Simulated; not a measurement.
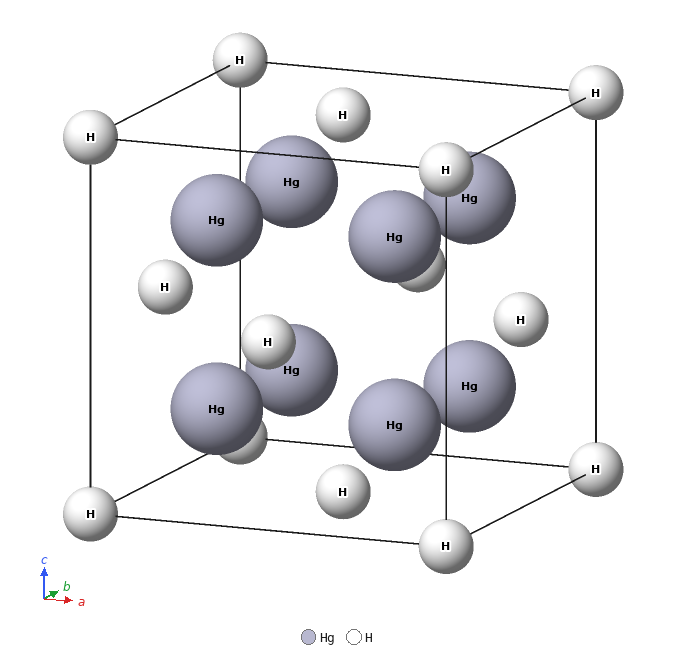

This spheres-only model is shown slightly off an axis. One conventional unit cell is outlined, and atoms on its boundary appear in each equivalent place. Cell: a = 6.22 Å, b = 6.22 Å, c = 6.22 Å, α = 90.00°, β = 90.00°, γ = 90.00°.

It goes back to a structure type filled with these elements by a generator (whether the compound takes this form wasn't checked). Earlier steps of the study may have refined or changed the cell and positions. An electronic-structure calculation with the program was run on it.

In words:

Answer. Composition: Hg2H. The atoms follow space group Fm-3m (No. 225); the Bravais lattice is face-centred cubic. Among the common structure types it is antifluorite. One cell contains 8 Hg, 4 H, 12 atoms in all.

The calculation used an electronic-structure code, DFT PBE, scalar-relativistic, plane waves, PAW, with plane-wave cutoff 420 eV, k-points about 0.15 Å⁻¹ apart, Gaussian smearing of 0.1 eV, no spin polarisation.

Metal or not?

Answer. No gap: in this calculation bands cross the Fermi level.

Estimate the Bader charges.

Answer. Hg +0.08 e; H -0.15 e.

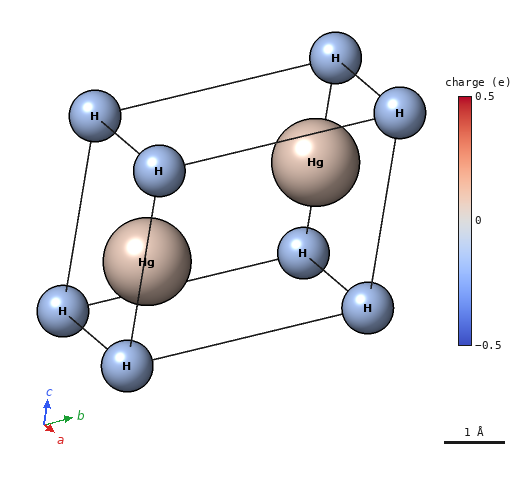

The atoms coloured by those charges. The run's cell of 3 atoms is drawn, so axes and origin can differ from the first picture.

Is the structure relaxed at this level of theory?

Answer. Yes. All forces vanish to within 0.01 eV/Å. The pressure is 0.0 GPa, close to zero.

The PBE single point behind this (3 atoms in its input) needed 16 s of wall time on one thread of Intel Xeon 6975P-C (Granite Rapids), with a peak memory of 0.49 GiB. Command: `dft run input.yaml --threads 1 --pin off --max-ram 2048MiB --backend cpu --events-out ev --progress --plain --runs-dir out`. The host was shared, and the program was a development build.
